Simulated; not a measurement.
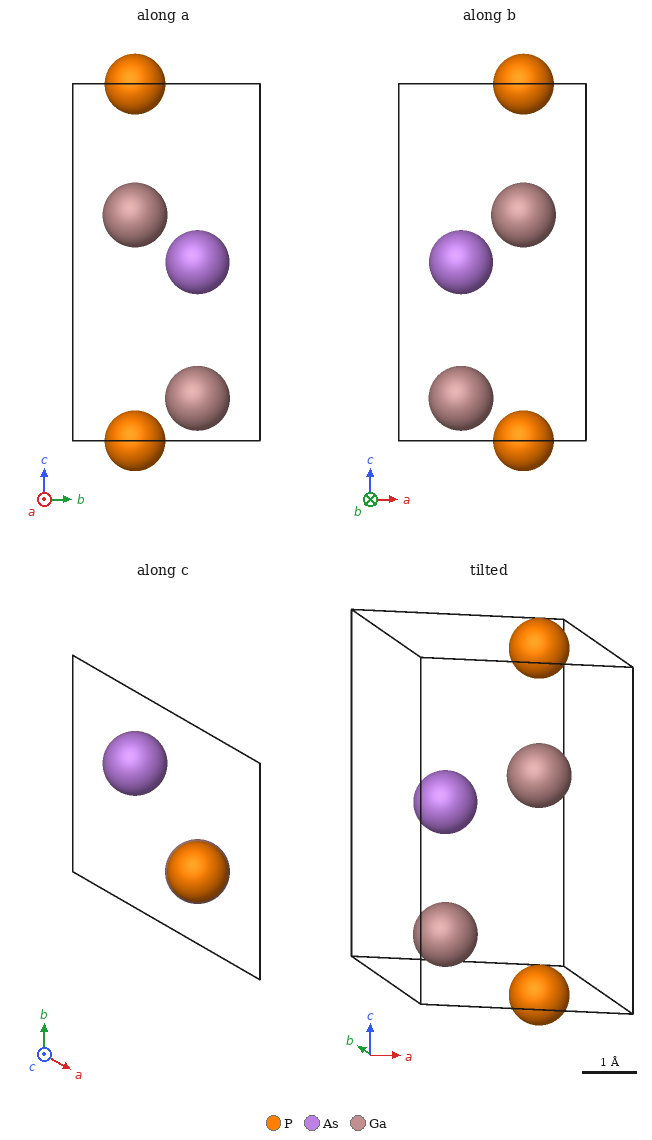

An orthographic spheres-only view of the structure, along the a axis, along the b axis, along the c axis and slightly off an axis. The lines enclose the conventional unit cell; boundary atoms appear with their images.

Lattice parameters: a = 4.059 Å, b = 4.059 Å, c = 6.691 Å, α = 90.00°, β = 90.00°, γ = 120.00°. Put a along x and b in the xy plane.

Q: Convert the drawing into a POSCAR file, with free fractional coordinates to two decimals.

A:
```
P As Ga
1.0
     4.059    0.000    0.000
    -2.030    3.515    0.000
     0.000    0.000    6.691
P As Ga
1 1 2
Direct
  0.6667 0.3333 0.00
  0.3333 0.6667 0.50
  0.6667 0.3333 0.63
  0.3333 0.6667 0.12
```

The initial geometry was a structure type filled with these elements by a generator (whether the compound takes this form wasn't checked). The cell was then strained or its atoms displaced on purpose. A calculation with the program used it as input.

At this level of theory the cell isn't at rest (stretched, at -7 GPa), so its distances can differ from those at equilibrium, the more so the softer the solid.

Timing: the r2SCAN single point behind this (4 atoms in its input) took 25 s (wall time) on 4 threads of Arm Neoverse N1. Launch command: `dft run input.yaml --threads 4 --pin off --max-ram 3686MiB --backend cpu --events-out ev --progress --plain --runs-dir out`. The host was shared, so the time is rough. The program was a development build.
